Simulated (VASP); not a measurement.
## Electronic structure of CdBr₂ in real space

```
Cd Br
1.0
     6.94086    0.00000    0.00000
     0.00000    6.94086    0.00000
     0.00000    0.00000    6.94086
Cd Br
4 8
Direct
  0.00000 0.00000 0.00000
  0.50000 0.50000 0.00000
  0.50000 0.00000 0.50000
  0.00000 0.50000 0.50000
  0.25000 0.25000 0.25000
  0.75000 0.75000 0.25000
  0.75000 0.25000 0.75000
  0.25000 0.75000 0.75000
  0.75000 0.25000 0.25000
  0.25000 0.75000 0.25000
  0.25000 0.25000 0.75000
  0.75000 0.75000 0.75000
```

Space group Fm-3m; a generated structure, not necessarily the stable one.

The calculation used VASP, Kohn-Sham DFT of a periodic cell, PBE, VASP PAW PBE potentials, recommended.

In a PAW calculation such maps are meaningful between the atoms, not at the nuclei.

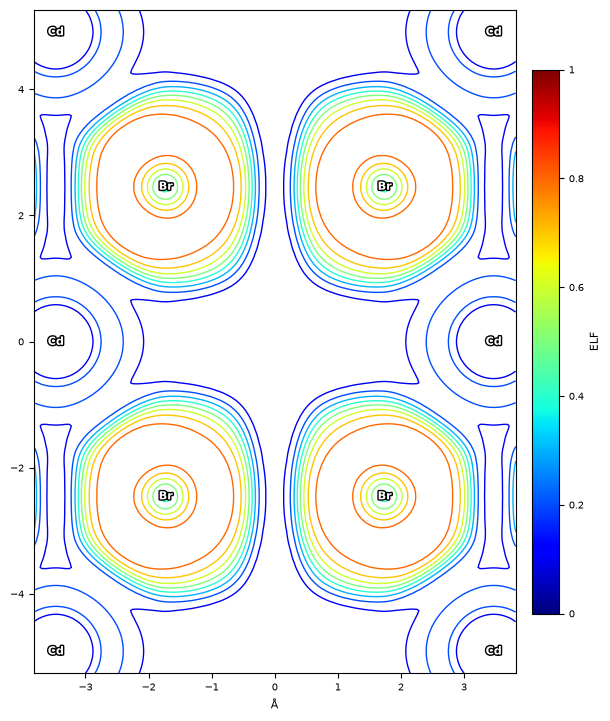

Figure 1. ELF on the (011) plane of the conventional cell.

Read the bonding off the picture.

Answer.
- The plane passes through Cd and Br nuclei.
- Cd–Br (3.01 Å): the ELF is about 0.25 at the midpoint and 0.10 at its lowest between the atoms; no localised pair shows between them.

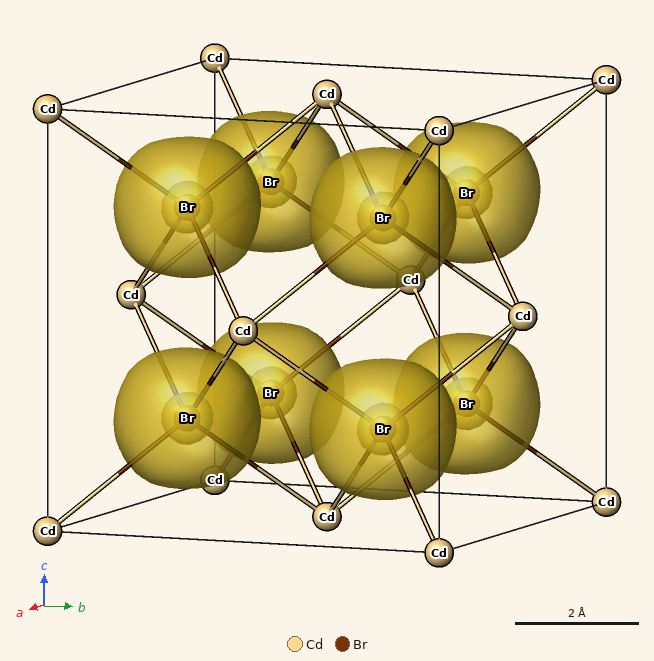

Figure 2. Isosurface of the electron localisation function at 0.75 (yellow), seen slightly off an axis. Core shells and regions of very low density are left out. Sticks mark near contacts.

Identify the bonds, lone pairs and shells in this picture.

Answer. At this value the surface marks out eight regions wrapped around Br (the valence shell of each), counted in one cell of 12 atoms. Any copies at cell faces, edges or corners count once.

Does the calculation give a band gap?

Answer. It is gapped, with a Kohn–Sham gap of 0.30 eV at the computed k-points (the band edges may lie off the mesh, which would make the gap smaller).

The PBE single point behind this (3 atoms in its input) took 26 s of wall time on one MPI rank of Intel Xeon Platinum 8559C (Emerald Rapids). The command was `mpirun -np 1 vasp_std > vasp.out`. The host was shared with other jobs, which can slow a run.
